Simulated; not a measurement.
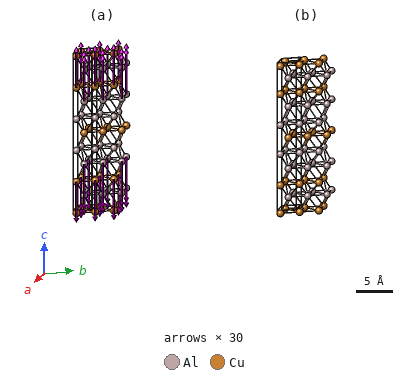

The structure of solid Al3Cu2 (a generated structure, set up in P-6m2) (coarse preliminary run) before (left) and after (right) a relaxation, at one scale. The purple arrows give the displacements (the part carried along by the change of the cell is left out), 30 times their true length.

Style: ball-and-stick. Shown: the cell of the calculation, repeated 2 × 3 × 1 with one cell outlined, slightly off an axis.

Method: DFT PBE, scalar-relativistic, plane waves, PAW. Set-up: plane-wave cutoff 420 eV; k-point mesh 6 × 6 × 1; occupations gaussian; smearing width 0.1 eV; no spin polarisation; cell and atoms relaxed; force threshold 0.04 eV/Å; at most 70 steps.

Q: Describe what moved and what it gained.

A: The largest moves relative to the cell, 0.22 Å, are those of Al atoms. By element the largest moves are Al 0.22 Å, Cu 0.20 Å. Cell: a = b 2.726 → 2.801 Å (+2.8 %), c 22.510 → 21.148 Å (−6.0 %). Volume −0.8 %. Among the contacts that change: Al–Cu 2.747 → 2.581 Å, Al–Al 2.746 → 2.871 Å, Al–Cu 2.747 → 2.632 Å, Cu–Cu 2.726 → 2.801 Å. The space group stays P-6m2 (No. 187). The energy falls by 50.4 meV per atom in 5 accepted moves (6 points after the start). The largest force component goes from 0.84 to 0.01 eV/Å. The pressure goes from −1.32 to 0.05 GPa. The SCF was repeated once at an unchanged geometry on a basis and grid sized afresh for the cell, which shifted the energy by 0.1 meV per atom at most.

Limits of the set-up: the k-point mesh may be coarse for a cell with partly filled bands.

Timing: the PBE cell relaxation behind this (10 atoms in its input) took 52 s of wall time on one thread of Arm Neoverse V2, with a peak memory of 0.37 GiB. The command was `dft run input.yaml --threads 1 --pin off --max-ram 2560MiB --backend cpu --events-out ev --progress --plain --runs-dir out`. The host was shared, and the program was a development build.
